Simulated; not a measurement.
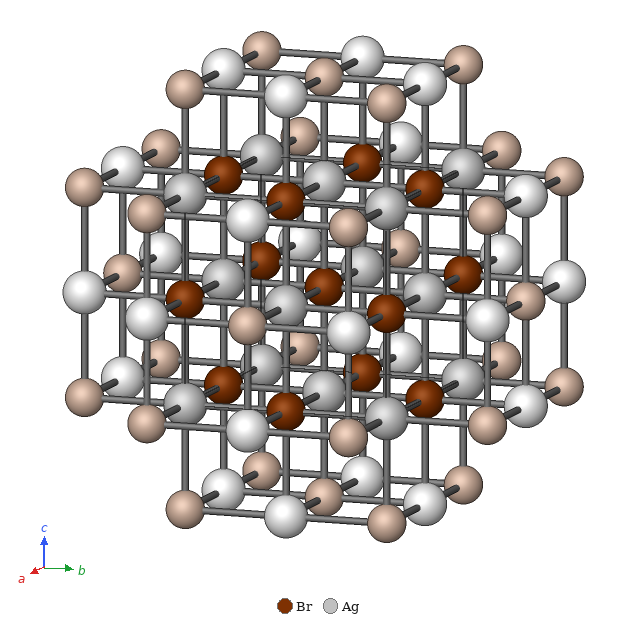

Structure drawing (ball-and-stick), viewed slightly off an axis. Lines trace the edges of the drawn cell (a repeat of the simulation cell). Outside the box, the atoms bonded to those within are drawn, in fainter colours.

AgBr, a = 5.786 Å, b = 5.786 Å, c = 5.785 Å, α = 90.00°, β = 90.00°, γ = 91.23°. Strictly the space group is Immm (No. 71, within 0.01 Å). It is a distorted form of a face-centred cubic structure, space group Fm-3m (No. 225) within 0.25 Å: rock salt (NaCl type). Origin of the cell: a structure type filled with these elements by a generator (whether the compound takes this form wasn't checked). The cell was then strained or its atoms displaced on purpose. It was run through an electronic-structure code as a DFT input.

This one geometry was computed with an electronic-structure code (DFT, plane waves, PAW) at three levels of theory: PBE, r2SCAN and HSE06. It was relaxed with r2SCAN and then strained.

### How does the band gap change with the level of theory?

PBE: a gap of 0.67 eV, indirect; r2SCAN: a gap of 1.28 eV, indirect; HSE06: a gap of 2.02 eV, indirect.

### Collect the results in a table.

| level | cutoff (eV) | k-mesh of the run's cell | gap (eV) | pressure (GPa) |
| --- | --- | --- | --- | --- |
| PBE | 420 | 8×8×8 | 0.67 | 1.2 |
| r2SCAN | 500 | 8×8×8 | 1.28 | 0.0 |
| HSE06 | 420 | 6×6×6 | 2.02 | 0.9 |

Gaps are taken on the k-mesh or band path of each run.

Wall-clock times with 2 atoms in the input: PBE single point, 1.1 s; r2SCAN single point, 2.7 s; HSE06 single point, 31 s. They ran on 4 threads (processor not recorded). Each time covers all that its run computed. The program was a development build.
